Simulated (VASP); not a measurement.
# A VASP study of FeO (Wuestite) (r2SCAN): structure first, properties next, part 2 of 8

Aim: relax FeO (Wuestite), then compute properties on the relaxed cell. The start is a cell from a database of measured crystal structures.

VASP 6.6.1, plane waves and PAW; the level of theory is named at each step.

Still holding for the runs below: Oxides and halides of Fe are often magnetic insulators, and a metal at this level, without U or exact exchange, may be an artefact.

So far, largest spin moment in the PAW sphere (μB): step 2 (magnetic order: ferromagnetic) 3.69.

## Step 3: Magnetic order: antiferromagnetic, q = (0, 0, 1/2)

This step: r2SCAN, spin-polarised from an antiferromagnetic start; plane waves and PAW (Fe, O) (VASP 6.6.1).

System of this step: FeO (Wuestite). Symmetry: R-3m, No. 166, trigonal system. Conventional cell: a = 3.038 Å, b = 3.038 Å, c = 7.559 Å, α = 90.00°, β = 90.00°, γ = 120.00°. Fe has 6 O at 2.16 Å nearest. Nearest to O lie 6 Fe at 2.16 Å. Farther neighbours and most contacts between anions are not listed.

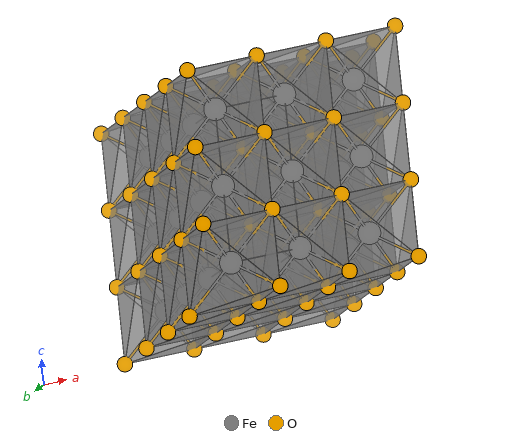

The cell of this step (iron grey, oxygen orange). 2×3×1 cells are drawn. Some periodic images of atoms are drawn too.

Next, a pattern with opposite moments, which needs a doubled cell; q is given in the reciprocal vectors of the primitive cell.

The input, INCAR:

```
SYSTEM = FeO
PREC = Accurate
ENCUT = 520
EDIFF = 1E-06
NELM = 100
ISMEAR = 0
SIGMA = 0.05
LREAL = .FALSE.
ALGO = Normal
METAGGA = R2SCAN
LASPH = .TRUE.
NBANDS = 22
ISPIN = 2
MAGMOM = 3 -3 0 0
LMAXMIX = 4
LORBIT = 11
LWAVE = .FALSE.
LCHARG = .FALSE.
KPAR = 4
ISIF = 2
```

The input, POSCAR:

```
FeO
1.0
    1.5188209023      0.8768916568      2.5195772846
   -1.5188209023      0.8768916568      2.5195772846
    0.0000000000     -3.5075666270      5.0391545692
Fe O
2 2
Direct
    0.0000000000      0.0000000000      0.0000000000
    0.0000000000      0.0000000000      0.5000000000
    0.5000000000      0.5000000000      0.2500000000
    0.5000000000      0.5000000000      0.7500000000
```

The input, KPOINTS:

```
Automatic mesh
0
Gamma
9 9 5
0 0 0
```

PAW data sets: Fe and O (PBE family, release 64).

Launch:

```console
$ mpirun -np 4 vasp_std
```

The log of the run:

```text
[banner, memory and clock lines left out]
running    4 mpi-ranks, on    1 nodes
 distrk:  each k-point on    1 cores,    4 groups
 distr:  one band on    1 cores,    1 groups

 POSCAR found type information on POSCAR FeO
 POSCAR found :  2 types and       4 ions
 [... a notice as in an earlier step ...]

 LDA part: xc-table for (None), standard interpolation
 POSCAR, INCAR and KPOINTS ok, starting setup
 FFT: planning ... GRIDC
 FFT: planning ... GRID_SOFT
 FFT: planning ... GRID
 WAVECAR not read
 entering main loop
       N       E                     dE             d eps       ncg     rms          rms(c)
DAV:   1     0.234444843916E+03    0.23444E+03   -0.13990E+04 10320   0.158E+03
DAV:   2    -0.248503535431E+02   -0.25930E+03   -0.23973E+03 10314   0.358E+02
DAV:   3    -0.555840315410E+02   -0.30734E+02   -0.29060E+02 12570   0.142E+02
DAV:   4    -0.566096860400E+02   -0.10257E+01   -0.10207E+01 11064   0.284E+01
DAV:   5    -0.566309129494E+02   -0.21227E-01   -0.21215E-01 12328   0.384E+00    0.247E+01
DAV:   6    -0.471991672825E+02    0.94317E+01   -0.71835E+01 13574   0.114E+02    0.327E+01
DAV:   7    -0.453257728342E+02    0.18734E+01   -0.12477E+01 10778   0.686E+01    0.147E+01
DAV:   8    -0.454460529838E+02   -0.12028E+00   -0.13538E+00 12456   0.865E+00    0.913E+00
DAV:   9    -0.454314390281E+02    0.14614E-01   -0.49565E-01 15994   0.745E+00    0.140E+00
DAV:  10    -0.454587628867E+02   -0.27324E-01   -0.12374E-01 14506   0.518E+00    0.726E-01
DAV:  11    -0.454603001307E+02   -0.15372E-02   -0.38984E-02 15048   0.237E+00    0.431E-01
DAV:  12    -0.454633855079E+02   -0.30854E-02   -0.85740E-03 15414   0.810E-01    0.501E-01
DAV:  13    -0.454595322449E+02    0.38533E-02   -0.14346E-02 14836   0.981E-01    0.369E-01
DAV:  14    -0.454581230214E+02    0.14092E-02   -0.12602E-02 15872   0.978E-01    0.210E-01
DAV:  15    -0.454588838673E+02   -0.76085E-03   -0.10102E-02 15420   0.766E-01    0.135E-01
DAV:  16    -0.454594607843E+02   -0.57692E-03   -0.13971E-03 15276   0.360E-01    0.866E-02
DAV:  17    -0.454595868557E+02   -0.12607E-03   -0.71227E-04 15288   0.277E-01    0.774E-02
DAV:  18    -0.454595185844E+02    0.68271E-04   -0.65207E-04 15094   0.355E-01    0.593E-02
DAV:  19    -0.454594631212E+02    0.55463E-04   -0.50923E-04 15968   0.234E-01    0.343E-02
DAV:  20    -0.454594579431E+02    0.51781E-05   -0.35442E-04 15808   0.151E-01    0.107E-02
DAV:  21    -0.454594735149E+02   -0.15572E-04   -0.23555E-05 14504   0.438E-02    0.486E-03
DAV:  22    -0.454594740252E+02   -0.51034E-06   -0.12194E-06  6422   0.183E-02
   1 F= -.45459474E+02 E0= -.45455759E+02  d E =-.743084E-02  mag=    -0.0000
```

Wall time 2.1 min (4 MPI ranks of Intel Xeon 6975P-C (Granite Rapids), shared host); peak memory 1.2 GiB; 8.5 min of CPU time.

OUTCAR, selected parts (step 3):

```text
  LATTYP: Found a base centered monoclinic cell.
 ALAT       =     5.3356194283
 B/A-ratio  =     0.5693138061
 C/A-ratio  =     0.9860804376
 COS(beta)  =    -0.3286934792

 Subroutine GETGRP returns: Found  4 space group operations
 (whereof  4 operations were pure point group operations)

The static configuration has the point symmetry C_2h.

 Found    115 irreducible k-points:

   k-points           NKPTS =    115   k-points in BZ     NKDIM =    115   number of bands    NBANDS=     22

   dimension x,y,z NGX =    24 NGY =   24 NGZ =   48
   dimension x,y,z NGXF=    48 NGYF=   48 NGZF=   96

   ENCUT  =  520.0 eV  38.22 Ry    6.18 a.u.   5.71  5.71 11.42*2*pi/ulx,y,z

   NELECT =      28.0000    total number of electrons

 E-fermi :   6.3649

 spin component 1
 k-point     1 :       0.0000    0.0000    0.0000
  band No.  band energies     occupation
    ...
     11       2.3654      1.00000
     12       3.5888      1.00000
     13       3.6361      1.00000
     14       6.1316      1.00000
     15       6.2316      0.99992
     16       6.9587      0.00000
     17       7.1409      0.00000
     18       8.7243      0.00000
     19       8.7802      0.00000
     20      10.8673      0.00000
    ...

 k-point     2 :       0.1111    0.0000    0.0000
  band No.  band energies     occupation
    ...
     11       2.6631      1.00000
     12       3.8776      1.00000
     13       3.9119      1.00000
     14       6.1188      1.00000
     15       6.2719      0.99572
     16       7.1456      0.00000
     17       7.7661      0.00000
     18       8.5758      0.00000
     19       8.6412      0.00000
     20      11.6593      0.00000
    ...

 k-point     3 :       0.2222    0.0000    0.0000
  band No.  band energies     occupation
    ...
     10       2.7313      1.00000
     11       2.8171      1.00000
     12       4.1749      1.00000
     13       4.2008      1.00000
     14       5.9770      1.00000
     15       6.5288      0.00000
     16       7.2385      0.00000
     17       8.4745      0.00000
     18       8.5469      0.00000
     19       9.2882      0.00000
    ...

 k-point     4 :       0.3333    0.0000    0.0000
  band No.  band energies     occupation
    ...
     10       2.7887      1.00000
     11       2.9022      1.00000
     12       4.1209      1.00000
     13       4.2298      1.00000
     14       5.9172      1.00000
     15       6.8019      0.00000
     16       7.4245      0.00000
     17       8.6055      0.00000
     18       8.7588      0.00000
     19      10.4775      0.00000
    ...

  Total       -2.0080081     -0.1427283     -2.2026985      0.0000000     -0.7453953      0.0000000
  in kB      -79.8940803     -5.6788337    -87.6403695      0.0000000    -29.6575846      0.0000000
  external PRESSURE =     -57.7377612 kB  Pullay stress =       0.0000000 kB

  energy-cutoff  :      520.00
  volume of cell :       40.27
      direct lattice vectors                 reciprocal lattice vectors
     1.518820902  0.876891657  2.519577285     0.329202738  0.190065290  0.132297324
    -1.518820902  0.876891657  2.519577285    -0.329202738  0.190065290  0.132297324
     0.000000000 -3.507566627  5.039154569     0.000000000 -0.190065290  0.066148662

 POSITION                                       TOTAL-FORCE (eV/Angst)
 -----------------------------------------------------------------------------------
      0.00000      0.00000      0.00000         0.000000      0.000000      0.000000
      0.00000     -1.75378      2.51958         0.000000      0.000000      0.000000
      0.00000      0.00000      3.77937        -0.000000      0.000000      0.000000
      0.00000     -1.75378      6.29894         0.000000     -0.000000     -0.000000
 -----------------------------------------------------------------------------------
    total drift:                               -0.000000     -0.000000     -0.000000

  FREE ENERGIE OF THE ION-ELECTRON SYSTEM (eV)
  ---------------------------------------------------
  free  energy   TOTEN  =       -45.4594740252 eV

  energy  without entropy=      -45.4520431849  energy(sigma->0) =      -45.45575861

 total charge
# of ion       s       p       d       tot
------------------------------------------
    1        0.275   0.353   6.089   6.717
    2        0.275   0.353   6.089   6.717
    3        1.561   3.468   0.000   5.029
    4        1.561   3.468   0.000   5.029
--------------------------------------------------
tot          3.673   7.642  12.178  23.492

 magnetization (x)
# of ion       s       p       d       tot
------------------------------------------
    1        0.010   0.005   3.558   3.573
    2       -0.010  -0.005  -3.558  -3.573
    3        0.000   0.000   0.000   0.000
    4        0.000   0.000   0.000   0.000
--------------------------------------------------
tot          0.000   0.000   0.000   0.000

[... 6 further parts left out ...]
```

At this level the cell is under a tension of 5.8 GPa, so at these settings it is away from equilibrium.

Numbers from this step:

```yaml
scf_cycles: 22
electrons: 28
bands: 22
irreducible_k_points: 115
symmetry_operations: 4
free_energy_toten: -45.46 eV
energy_at_zero_smearing: -45.46 eV
fermi_energy: 6.365 eV
pressure: -5.774 GPa
```

Spin moment in the PAW sphere by atom:

```tsv
atom	spin moment in the PAW sphere (μB)
Fe1	3.57
Fe2	-3.57
O3	0.00
O4	0.00
```

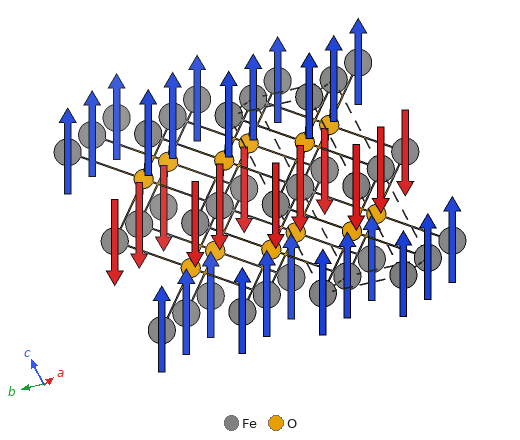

Spin moment in the PAW sphere as arrows, the longest 3.57 μB. Up and down stand for the sign. Arrows give size and sign along the axis of quantisation, drawn up and down the page. The two directions have two colours. Bonds to atoms that aren't drawn are left out. 2×3×1 cells are drawn. Some periodic images of atoms are drawn too.

The energy lies +39.1 meV an atom from the first pattern. The run ends antiferromagnetic with a largest moment of 3.57 μB, and the mesh shows no gap.

## Step 4: Magnetic order: antiferromagnetic, q = (1/2, 1/2, 1/2)

Next, a pattern with opposite moments, which needs a doubled cell; q is given in the reciprocal vectors of the primitive cell.

INCAR is that of step 3.

The input, POSCAR:

```
FeO
1.0
    3.0376418046      1.7537833136      5.0391545692
    0.0000000000      1.7537833136      5.0391545692
    1.5188209023     -0.8768916567      5.0391545692
Fe O
2 2
Direct
    0.0000000000      0.0000000000      0.0000000000
    0.5000000000      0.0000000000      0.0000000000
    0.7500000000      0.5000000000      0.5000000000
    0.2500000000      0.5000000000      0.5000000000
```

The input, KPOINTS:

```
Automatic mesh
0
Gamma
9 9 9
0 0 0
```

Launch:

```console
$ mpirun -np 4 vasp_std
```

The log of the run:

```text
[... set-up lines as in an earlier step ...]
 entering main loop
       N       E                     dE             d eps       ncg     rms          rms(c)
DAV:   1     0.233490293738E+03    0.23349E+03   -0.14081E+04  7632   0.159E+03
DAV:   2    -0.252889165410E+02   -0.25878E+03   -0.23899E+03  7632   0.358E+02
DAV:   3    -0.555982496234E+02   -0.30309E+02   -0.28705E+02  9192   0.142E+02
DAV:   4    -0.566218686668E+02   -0.10236E+01   -0.10186E+01  8166   0.283E+01
DAV:   5    -0.566437766804E+02   -0.21908E-01   -0.21893E-01  9164   0.387E+00    0.247E+01
DAV:   6    -0.472015604183E+02    0.94422E+01   -0.71322E+01  9944   0.114E+02    0.325E+01
DAV:   7    -0.453535235337E+02    0.18480E+01   -0.12444E+01  7962   0.683E+01    0.147E+01
DAV:   8    -0.454663758312E+02   -0.11285E+00   -0.13267E+00  8984   0.842E+00    0.914E+00
DAV:   9    -0.454562688203E+02    0.10107E-01   -0.63743E-01 11862   0.812E+00    0.148E+00
DAV:  10    -0.454868887207E+02   -0.30620E-01   -0.13550E-01 10698   0.538E+00    0.742E-01
DAV:  11    -0.454876703749E+02   -0.78165E-03   -0.36492E-02 11286   0.243E+00    0.288E-01
DAV:  12    -0.454889415579E+02   -0.12712E-02   -0.25442E-03 10056   0.608E-01    0.155E-01
DAV:  13    -0.454892120651E+02   -0.27051E-03   -0.40707E-04 10730   0.300E-01    0.117E-01
DAV:  14    -0.454893741381E+02   -0.16207E-03   -0.68729E-04 10980   0.172E-01    0.365E-02
DAV:  15    -0.454893770457E+02   -0.29077E-05   -0.26342E-05 11148   0.457E-02    0.163E-02
DAV:  16    -0.454893758895E+02    0.11562E-05   -0.16677E-05  8546   0.391E-02    0.802E-03
DAV:  17    -0.454893763568E+02   -0.46730E-06   -0.22833E-06  6172   0.357E-02
   1 F= -.45489376E+02 E0= -.45485697E+02  d E =-.735918E-02  mag=     0.0000
```

Run time: 4 min. Hardware: 4 MPI ranks; peak memory 1.6 GiB; 16 min of CPU time.

Parts of OUTCAR (step 4):

```text
  LATTYP: Found a trigonal (rhomboedric) cell.
 ALAT       =     5.3356194283
 COS(alpha) =     0.8379408951

The static configuration has the point symmetry D_3d.

 Found     85 irreducible k-points:

   k-points           NKPTS =     85   k-points in BZ     NKDIM =     85   number of bands    NBANDS=     22

   dimension x,y,z NGX =    48 NGY =   40 NGZ =   40
   dimension x,y,z NGXF=    96 NGYF=   80 NGZF=   80

   ENCUT  =  520.0 eV  38.22 Ry    6.18 a.u.  11.42  9.92  9.92*2*pi/ulx,y,z

   NELECT =      28.0000    total number of electrons

 E-fermi :   6.3481

 spin component 1
 k-point     1 :       0.0000    0.0000    0.0000
  band No.  band energies     occupation
    ...
     11       2.3454      1.00000
     12       3.6052      1.00000
     13       3.6052      1.00000
     14       6.1899      1.00000
     15       6.1899      1.00000
     16       6.9018      0.00000
     17       7.1057      0.00000
     18       8.7160      0.00000
     19       8.7160      0.00000
     20      10.9943      0.00000
    ...

 k-point     2 :       0.1111   -0.0000   -0.0000
  band No.  band energies     occupation
    ...
     11       2.7596      1.00000
     12       3.6686      1.00000
     13       3.8808      1.00000
     14       6.1416      1.00000
     15       6.2861      0.96032
     16       7.0481      0.00000
     17       7.7082      0.00000
     18       8.5433      0.00000
     19       8.6912      0.00000
     20      11.7833      0.00000
    ...

 k-point     3 :       0.2222   -0.0000   -0.0000
  band No.  band energies     occupation
    ...
     10       2.8195      1.00000
     11       2.9045      1.00000
     12       3.8702      1.00000
     13       3.9332      1.00000
     14       6.0241      1.00000
     15       6.5342      0.00000
     16       7.1821      0.00000
     17       8.1147      0.00000
     18       8.6417      0.00000
     19       9.6472      0.00000
    ...

 k-point     4 :       0.3333   -0.0000    0.0000
  band No.  band energies     occupation
    ...
     10       2.8749      1.00000
     11       3.0223      1.00000
     12       3.8563      1.00000
     13       4.1068      1.00000
     14       5.8555      1.00000
     15       6.8081      0.00000
     16       7.4412      0.00000
     17       8.2994      0.00000
     18       8.6035      0.00000
     19      11.2797      0.00000
    ...

  Total       -2.0865589     -2.0865589     -0.3528397      0.0000000     -0.0000000      0.0000000
  in kB      -83.0194401    -83.0194401    -14.0386889      0.0000000     -0.0000000      0.0000000
  external PRESSURE =     -60.0258563 kB  Pullay stress =       0.0000000 kB

  energy-cutoff  :      520.00
  volume of cell :       40.27
      direct lattice vectors                 reciprocal lattice vectors
     3.037641805  1.753783314  5.039154569     0.329202738  0.190065290 -0.066148662
     0.000000000  1.753783314  5.039154569    -0.329202738  0.190065290  0.132297324
     1.518820902 -0.876891657  5.039154569     0.000000000 -0.380130579  0.132297324

 POSITION                                       TOTAL-FORCE (eV/Angst)
 -----------------------------------------------------------------------------------
      0.00000      0.00000      0.00000        -0.000000     -0.000000      0.000000
      1.51882      0.87689      2.51958         0.000000     -0.000000      0.000000
      3.03764      1.75378      8.81852        -0.000000      0.000000     -0.000000
      1.51882      0.87689      6.29894         0.000000      0.000000     -0.000000
 -----------------------------------------------------------------------------------
    total drift:                               -0.000000     -0.000000      0.000000

  FREE ENERGIE OF THE ION-ELECTRON SYSTEM (eV)
  ---------------------------------------------------
  free  energy   TOTEN  =       -45.4893763568 eV

  energy  without entropy=      -45.4820171742  energy(sigma->0) =      -45.48569677

 total charge
# of ion       s       p       d       tot
------------------------------------------
    1        0.275   0.353   6.089   6.716
    2        0.275   0.353   6.089   6.716
    3        1.561   3.468   0.000   5.029
    4        1.561   3.468   0.000   5.029
--------------------------------------------------
tot          3.672   7.642  12.177  23.491

 magnetization (x)
# of ion       s       p       d       tot
------------------------------------------
    1        0.010   0.003   3.560   3.573
    2       -0.010  -0.003  -3.560  -3.573
    3        0.000   0.000   0.000   0.000
    4        0.000   0.000   0.000   0.000
--------------------------------------------------
tot          0.000   0.000   0.000   0.000

[... 1 part as in an earlier step ...]

[... 6 further parts left out ...]
```

At this level the cell is under a tension of 6.0 GPa, so at these settings it is away from equilibrium.

This step gave:

| Item | Value |
| --- | --- |
| SCF cycles | 17 |
| irreducible k-points | 85 |
| symmetry operations | 12 |
| free energy (TOTEN) | -45.49 eV |
| energy at zero smearing | -45.49 eV |
| Fermi energy | 6.348 eV |
| pressure | -6.003 GPa |

The energy lies +31.6 meV an atom from the first pattern. The run ends antiferromagnetic with a largest moment of 3.57 μB, and the mesh shows no gap.

(Part 2 of 8 ends here.)

[Lines on the potential files, build, host, timing and source positions are cut from VASP's logs without a mark.]

[Logs are printed without paths, hosts, clocks, repeated set-up lines and the standing remarks that a program may print on its own settings, such as how far it seeks lower states.]

[Hosts, paths, dates, database ids (printed as entryN), source tags and the programs' standing remarks are cut or masked in the printed files.]

[A measured line is paired with the nearest computed mode of its activity, which favours agreement.]

[In band tables of VASP the shares of atoms and orbitals are scaled to a sum of 1 inside the atoms' spheres.]
